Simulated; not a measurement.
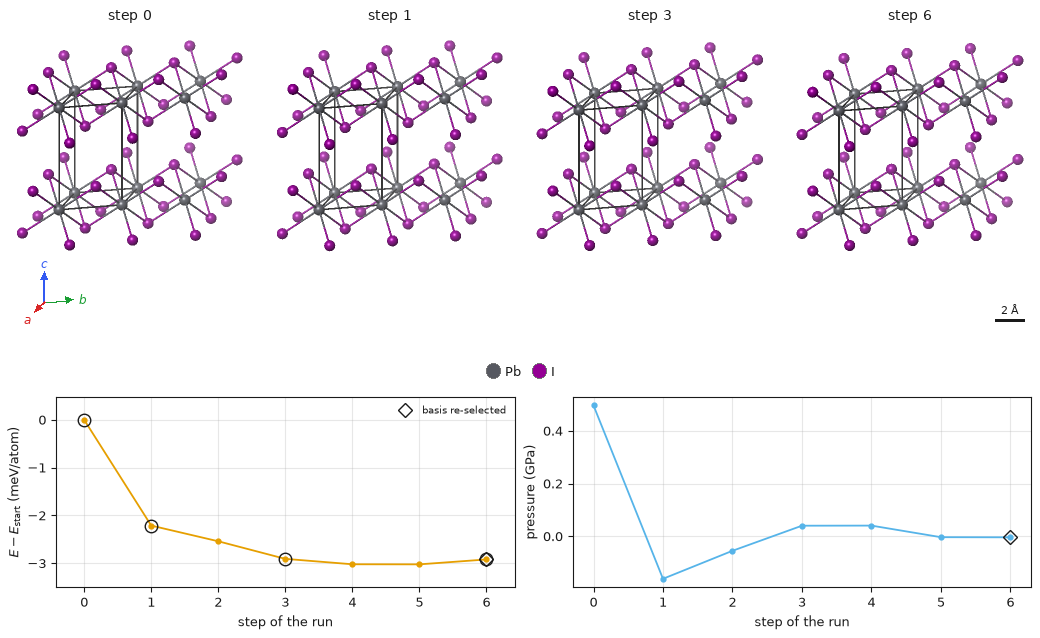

Frames of a relaxation of crystalline PbI2 (built on the CdI2 type), marked on the history of the run. A ball-and-stick model of the cell of the calculation, repeated 1 × 2 × 1 with one cell outlined, seen slightly off an axis.

The calculation used DFT PBEsol, scalar-relativistic, plane waves, PAW. Set-up: plane-wave cutoff 420 eV; k-point mesh 10 × 10 × 6; occupations gaussian; smearing width 0.05 eV; no spin polarisation; cell and atoms relaxed; force threshold 0.01 eV/Å; at most 60 steps.

Q: Describe the path.

A: The largest moves relative to the cell, 0.078 Å, are those of I atoms. Pb stays in place. Cell: a = b 4.521 → 4.543 Å (+0.5 %), c 7.293 → 7.074 Å (−3.0 %). Volume −2.1 %. Near-neighbour distances that change, for instance: I–Pb 3.192 → 3.216 Å. The space group stays P-3m1 (No. 164). Over 5 accepted moves (6 points after the start) the energy falls by 2.9 meV per atom. The largest force component goes from 0.15 to 0.0015 eV/Å. The pressure goes from 0.50 to 0.00 GPa. The SCF was repeated once at an unchanged geometry on a basis and grid sized afresh for the cell, which shifted the energy by 0.1 meV per atom at most. Cost: 34 s on 4 threads of Intel(R) Xeon(R) Platinum 8259CL CPU @ 2.50GHz (Skylake/Cascade Lake) (shared host), peak memory 0.66 GiB. Energy changes below include the shifts from bases selected anew. From step 0 to 1: I atoms move most (0.06 Å), volume −0.6 %, energy −2.2 meV per atom. From step 1 to 3: volume −1.1 %, energy −0.7 meV per atom. From step 3 to 6: volume −0.4 %, energy 0.0 meV per atom.

Limits of the set-up: without a dispersion correction the spacing of layers or molecules that only dispersion holds together is unreliable.
